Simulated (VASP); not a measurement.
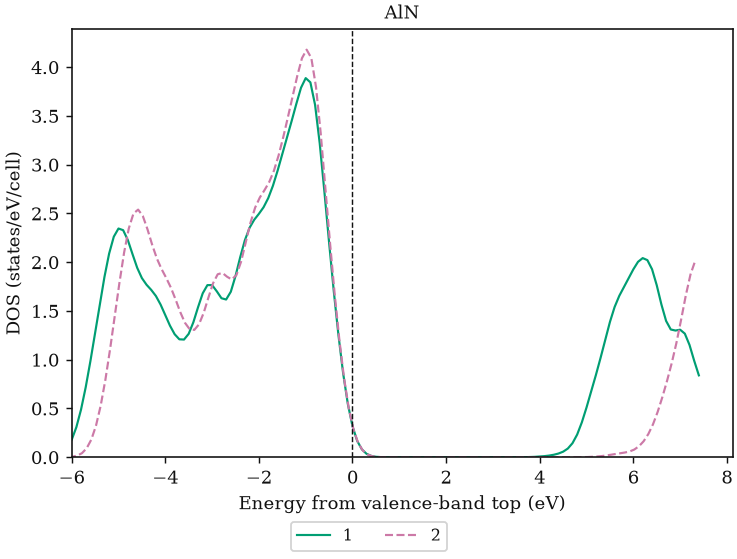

Total densities of states of wurtzite AlN, space group P6_3mc (No. 186), 4 atoms in the cell (a = 3.113 Å, c = 4.983 Å (hexagonal axes)), by two methods on the same cell. The DOS curves are built from the levels of the k mesh with Gaussians 0.55 eV wide, which also blur the band edges; ripples of that width can come from the mesh. Each is counted from its own valence-band top.

**Which curve is which? The methods: PBEsol, TB-mBJ.**

1 is PBEsol; 2 is TB-mBJ. PBEsol gives a gap of 4.12 eV and TB-mBJ gives a gap of 5.35 eV.

Settings. PBEsol: VASP PAW PBE potentials, release 64 (Al, N), no spin polarisation, no spin-orbit coupling, 12×12×5 k mesh, 520 eV cutoff, Gaussian smearing of 0.03 eV (VASP). TB-mBJ: VASP PAW PBE potentials, release 64 (Al, N), no spin polarisation, no spin-orbit coupling, 12×12×5 k mesh, 520 eV cutoff, Gaussian smearing of 0.03 eV (VASP 6.6.1).

Gaps are the smallest over all k points computed. The PAW data sets were made with another functional. LDA, GGA and most meta-GGA functionals understate gaps. TB-mBJ: this is a model potential built to give gaps, with no total energy.

Wall-clock times with 4 atoms in the input: PBEsol band structure, 31 s; TB-mBJ band structure, 92 s. They ran on one MPI rank of Intel Xeon Platinum 8488C (Sapphire Rapids). Launch command: `mpirun -np 1 vasp_std > vasp.out`. The times give a sense of scale, and aren't a controlled comparison. The hosts were shared with other jobs.
